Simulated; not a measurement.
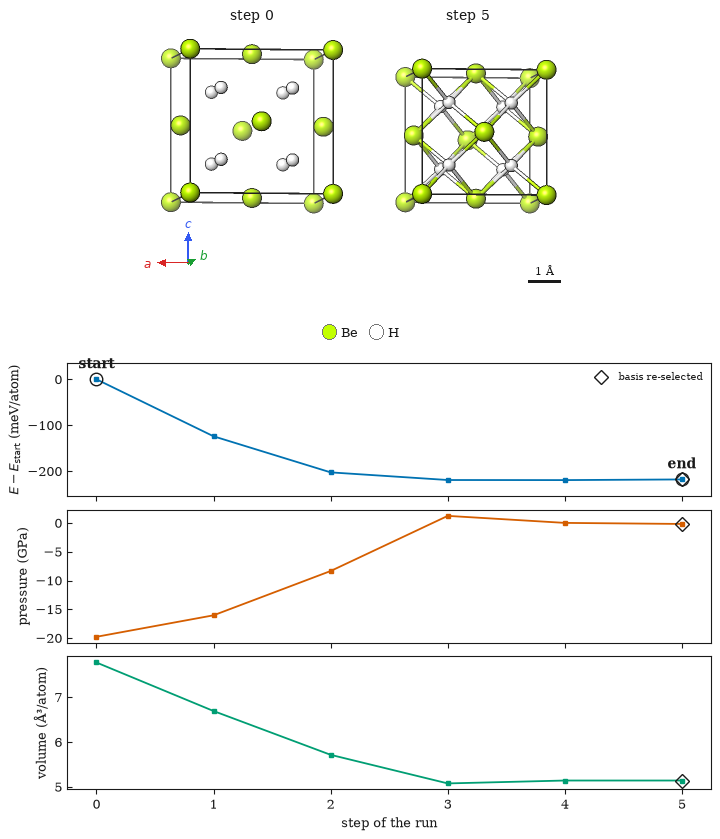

First and last geometry of a relaxation of a crystal of BeH₂ (a generated structure, set up in Fm-3m) (coarse preliminary run), with the history of the run. A ball-and-stick model of the conventional cell (4 times the calculation's cell), seen from a free direction. Lengths and directions refer to the drawn axes.

Theory: DFT PBE, scalar-relativistic, plane waves, PAW. (plane-wave cutoff 420 eV; k-point mesh 6 × 6 × 6; occupations gaussian; smearing width 0.1 eV; no spin polarisation; cell and atoms relaxed; force threshold 0.04 eV/Å; at most 70 steps)

Read the history and describe the run.

Answer. It converged. Over 4 accepted moves (5 points after the start) the energy falls by 218 meV per atom. All forces vanish by symmetry, so only the cell relaxes. The pressure goes from −19.77 to −0.16 GPa. The SCF was repeated once at an unchanged geometry on a basis and grid sized afresh for the cell, which shifted the energy by 1.4 meV per atom at most. The atoms keep their places relative to the cell (all moves are under 0.005 Å). The drawn cell changes as follows: a = b = c 4.536 → 3.952 Å (−12.9 %); the volume changes by −33.9 %. Among the contacts that change: Be–H 1.964 → 1.711 Å. The space group stays Fm-3m (No. 225). Cost: 6.4 s on 1 thread of Intel(R) Xeon(R) Processor @ 2.50GHz (Skylake/Cascade Lake), with other jobs on the host, peak memory 0.29 GiB.

```csv
step,"E − E(0), meV/atom","pressure, GPa","volume, Å³/atom",note
0,0.00,-19.77,7.776,
1,-123.92,-16.04,6.693,
2,-202.41,-8.34,5.716,
3,-219.03,1.24,5.078,
4,-219.20,0.02,5.143,
5,-217.78,-0.16,5.143,"same geometry, new basis"
```
